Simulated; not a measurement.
# Ge: one change and its effect

System: Ge (Pm-3m, 1 atom in the cell).
Method of the first run: DFT, r2SCAN0, plane waves (500 eV) with PAW, scalar-relativistic, no spin polarisation.

The geometry comes from this level: r2SCAN. Text and figures count atoms from 1; the logs count them from 0 in places.

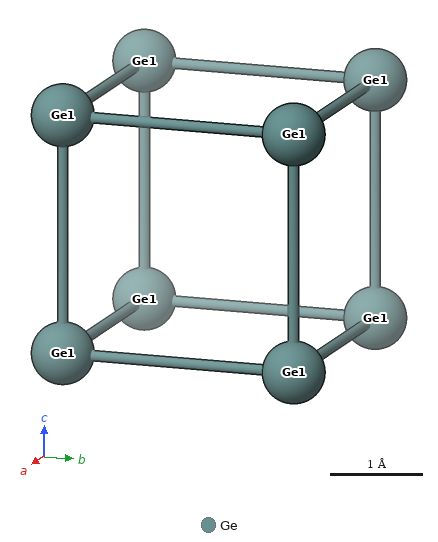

Figure 1. The structure (ball-and-stick view of the cell of the calculation, seen slightly off an axis; atoms are numbered from 1 in the order of the input). Near neighbours in the crystal (not all of them lie inside the picture): Ge has 6 Ge at 2.68 Å.

## Input file, the first run
```yaml
crystal:
  lattice:
    - [2.681570015, 0.0, 0.0]
    - [0.0, 2.681570015, 0.0]
    - [0.0, 0.0, 2.681570015]
  atoms:
    - { symbol: Ge, position: [0.0, 0.0, 0.0] }
hamiltonian:
  xc: r2scan0
  pseudopotentials:
    kind: paw
    paw:
      Ge: "pseudopotentials/Ge.paw"
basis:
  ecutwfc: 500
  fft_grid_basis: typed
kpoints:
  mp_grid: { grid: [6, 6, 6], shift: [0, 0, 0] }
magnetization:
  spin_polarized: false
scf:
  occupations: { method: fermi_dirac, width: 0.1 }
```

Command:
```bash
dft run input.yaml --threads 4 --pin off --max-ram 8192MiB --backend cpu --events-out ev --progress --plain --runs-dir out
```

Hardware: 4 threads of Arm Neoverse V2, 24 GiB of memory available, shared host.

## Output, shortened to warnings, some set-up lines, iterations and results (the first run)
```
Basis set: ecut = 500 eV, 461 PW (Γ), exchange–correlation on 80×80×80 points (64 copies of the dense FFT grid, shifted against one another)
Symmetry: 48 space group operations
k-points: 20 of 216
Initial density: superposition of atomic densities (neutral atoms: chi_scale 0, normalization atom), corrected by the library's trained network
[...]
SCF iter   1: F=—  HF=-4302.542961 eV  |F-HF|=—  |Δ(HF+E_count)|=         —  Δρ=6.52e-3  dr2=2.52e-3  dr2_τ=8.19e-4  ethr=1.77e-3  ⟨swp⟩=7.3  Hψ=901  notcnv=0
SCF iter   2: F=—  HF=-4302.551460 eV  |F-HF|=—  |Δ(HF+E_count)|=   8.50e-3  Δρ=1.79e-3  dr2=1.44e-4  dr2_τ=8.44e-6  ethr=1.01e-6  ⟨swp⟩=2.0  Hψ=985  notcnv=0
SCF iter   3: F=—  HF=-4302.551502 eV  |F-HF|=—  |Δ(HF+E_count)|=   4.24e-5  Δρ=9.38e-4  dr2=3.91e-5  dr2_τ=9.82e-7  ethr=1.01e-6  ⟨swp⟩=2.0  Hψ=367  notcnv=0
SCF iter   4: F=—  HF=-4302.551501 eV  |F-HF|=—  |Δ(HF+E_count)|=   1.08e-6  Δρ=3.15e-4  dr2=4.46e-6  dr2_τ=1.11e-7  ethr=2.79e-7  ⟨swp⟩=2.0  Hψ=366  notcnv=0
SCF iter   5: F=—  HF=-4302.551501 eV  |F-HF|=—  |Δ(HF+E_count)|=   5.29e-7  Δρ=5.06e-5  dr2=1.24e-7  dr2_τ=2.64e-9  ethr=3.18e-8  ⟨swp⟩=2.5  Hψ=376  notcnv=0
[... 22 lines ...]
SCF iter   9: F=-4301.478414 eV  HF=-4301.478414 eV  |F-HF|=0.00e0  |Δ(HF+E_count)|=   1.08e-9  Δρ=1.20e-7  dr2=9.89e-8  dr2_τ=3.59e-14  ethr=1.00e-12  ⟨swp⟩=4.2  Hψ=622  …
SCF 3 converged in 9 iterations: F = -4301.478414 eV  dr2 = 9.89e-8
SCF iter   1: F=—  HF=-4301.478415 eV  |F-HF|=—  |Δ(HF+E_count)|=         —  Δρ=3.56e-6  dr2=3.25e-8  dr2_τ=1.51e-11  ethr=8.87e-9  ⟨swp⟩=3.1  Hψ=462  notcnv=0
SCF iter   2: F=-4301.478415 eV  HF=-4301.478415 eV  |F-HF|=2.19e-10  |Δ(HF+E_count)|=   7.66e-8  Δρ=1.85e-6  dr2=1.33e-8  dr2_τ=2.95e-12  ethr=1.27e-11  ⟨swp⟩=3.2  Hψ=486  …
SCF 4 converged in 2 iterations: F = -4301.478415 eV  dr2 = 1.33e-8
hybrid outer 3: dexx = +1.244e-7 eV, tail = 1.13e-7 eV, Δε = 5.96e-3 eV (about 1.08e-2 eV left of the loop's levels)
hybrid SCF converged: 3 outer / 20 inner (+8 warm-up), last move |dexx| = 1.24e-7 eV, tail = 1.13e-7 eV
Stability not checked: this state was not tested for a lower state beside it, because the functional holds exact exchange (a hybrid, or Hartree-Fock), whose exchange loop this test does not read (fock_operator; see scf.lower_state_search)
Free energy (F): -4301.478415 eV
Frozen-core exchange: fock
Harris-Foulkes:  -4301.478415 eV  (|F-HF|=2.19e-10)
Internal energy: -4301.461550 eV  (E = F + TS)
E sigma→0 (E₀):  -4301.469982 eV
Entropy (-TS):   -0.016865 eV (-16.865 meV/atom)
Fermi energy:    10.595742 eV
--- Per-component energies (eV) ---
  E_band       = -170.164327
  E_kinetic    = 109.487823
  E_local      = -2200.410517  (includes V_loc(G=0)·N_el)
  E_nonlocal   = 418.522614
  E_hartree    = 965.315677
  E_xc         = -53.673113
  E_vxc        = -52.053177  (∫ρ·V_xc dr)
  E_exx        = -60.045202  (= α·E_x^exact, valence–valence)
  E_paw        = -1986.415225  (= ΣΔE_a)
  E_vpaw       = -258.874745  (= ΣTr[D̂ρ^β])
  E_aug_tail   = 0.000015  (compensation charges beyond the density's cutoff)
  E_vtau       = 2.622241  (kinetic-family band-sum trace: ∫τ·v_τ [+ j·A + Jᵃ·Aᵃ] dr)
  E_ewald      = -1493.116198
  E_core_change = -1.127423  (= ΣΔE_core)
  E_smearing   = -0.016865  (= −TS)
  E_closure    = -0.000000  (closes the sum)
  Σ components = -4301.478415   (vs F -4301.478415, Δ=0.00e0)
  guard bands above this table: 1 of the run's 11 bands, where the rule asks 2: the bands that hold charge and the lowest empty level above them stay in the table. The solve was not asked for them (output.publish_guard_bands: true or output.eigenvalues: true publishes all)
```

The second run used a changed input.

## The two runs side by side

| quantity | the first run | the second run |
| --- | --- | --- |
| outcome | converged | converged |
| free energy per atom (eV) | −4301.4784 | −4302.5508 |
| energy per atom, smearing taken to zero (eV) | −4301.4700 | −4302.5406 |
| SCF iterations | 28 | 6 |
| irreducible k-points | 20 | 20 |
| plane waves at Γ | 461 | 461 |

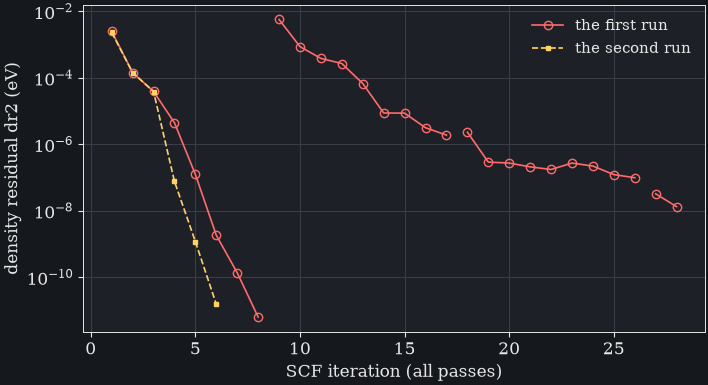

Figure 2. Convergence of the two runs: density residual dr2 against the SCF iteration. A break in a curve parts two SCF passes. The first run takes 28 iterations in all, and the second run takes 6.

What was changed in the input?

The change (lines with − go, lines with + come):
```diff
-  xc: r2scan0
+  xc: r2scan
```

The total energies belong to different methods, so their difference says nothing on which is more stable or more accurate. The functional changes from r2scan0 to r2SCAN. The SCF takes 6 iterations against 28.

## Output, shortened to warnings, some set-up lines, iterations and results (the second run)
```
Basis set: ecut = 500 eV, 461 PW (Γ), exchange–correlation on 80×80×80 points (64 copies of the dense FFT grid, shifted against one another)
Symmetry: 48 space group operations
k-points: 20 of 216
Initial density: superposition of atomic densities (neutral atoms: chi_scale 0, normalization atom), corrected by the library's trained network
[...]
SCF iter   1: F=—  HF=-4302.542518 eV  |F-HF|=—  |Δ(HF+E_count)|=         —  Δρ=6.30e-3  dr2=2.34e-3  dr2_τ=8.20e-4  ethr=1.77e-3  ⟨swp⟩=5.3  Hψ=1283  notcnv=0
SCF iter   2: F=—  HF=-4302.550724 eV  |F-HF|=—  |Δ(HF+E_count)|=   8.21e-3  Δρ=1.81e-3  dr2=1.44e-4  dr2_τ=8.51e-6  ethr=1.67e-5  ⟨swp⟩=2.0  Hψ=599  notcnv=0  defer=1
SCF iter   3: F=—  HF=-4302.550767 eV  |F-HF|=—  |Δ(HF+E_count)|=   4.25e-5  Δρ=9.39e-4  dr2=3.89e-5  dr2_τ=9.20e-7  ethr=1.03e-6  ⟨swp⟩=1.1  Hψ=228  notcnv=0  defer=1
SCF iter   4: F=—  HF=-4302.550764 eV  |F-HF|=—  |Δ(HF+E_count)|=   3.03e-6  Δρ=4.18e-5  dr2=7.67e-8  dr2_τ=6.99e-9  ethr=2.78e-7  ⟨swp⟩=1.6  Hψ=239  notcnv=0  defer=1
SCF iter   5: F=-4302.550764 eV  HF=-4302.550764 eV  |F-HF|=8.98e-10  |Δ(HF+E_count)|=   3.77e-8  Δρ=4.81e-6  dr2=1.18e-9  dr2_τ=6.65e-11  ethr=5.48e-10  ⟨swp⟩=2.0  Hψ=263  …
SCF iter   6: F=-4302.550764 eV  HF=-4302.550764 eV  |F-HF|=2.73e-12  |Δ(HF+E_count)|=   1.88e-9  Δρ=4.57e-7  dr2=1.54e-11  dr2_τ=4.37e-13  ethr=8.44e-12  ⟨swp⟩=1.0  Hψ=662  …
SCF 1 converged in 6 iterations: F = -4302.550764 eV  dr2 = 1.54e-11
SCF converged after 6 iterations
Free energy (F): -4302.550764 eV
Harris-Foulkes:  -4302.550764 eV  (|F-HF|=2.73e-12)
Internal energy: -4302.530397 eV  (E = F + TS)
E sigma→0 (E₀):  -4302.540581 eV
Entropy (-TS):   -0.020366 eV (-20.366 meV/atom)
Fermi energy:    10.486083 eV
--- Per-component energies (eV) ---
  E_band       = -129.257721
  E_kinetic    = 110.367127
  E_local      = -2199.417579  (includes V_loc(G=0)·N_el)
  E_nonlocal   = 418.025435
  E_hartree    = 963.770454
  E_xc         = -69.015616
  E_vxc        = -67.928794  (∫ρ·V_xc dr)
  E_paw        = -2032.058269  (= ΣΔE_a)
  E_vpaw       = -321.744279  (= ΣTr[D̂ρ^β])
  E_aug_tail   = 0.000015  (compensation charges beyond the density's cutoff)
  E_vtau       = 3.899508  (kinetic-family band-sum trace: ∫τ·v_τ [+ j·A + Jᵃ·Aᵃ] dr)
  E_ewald      = -1493.116198
  E_core_change = -1.085766  (= ΣΔE_core)
  E_smearing   = -0.020366  (= −TS)
  E_closure    = 0.000000  (closes the sum)
  Σ components = -4302.550764   (vs F -4302.550764, Δ=0.00e0)
```

Time and hardware: of two timed runs behind this, the shorter took 0.35 s of wall time and the longer 3.6 s, on 4 threads of Arm Neoverse V2. The machines were shared, and the program was a development build.
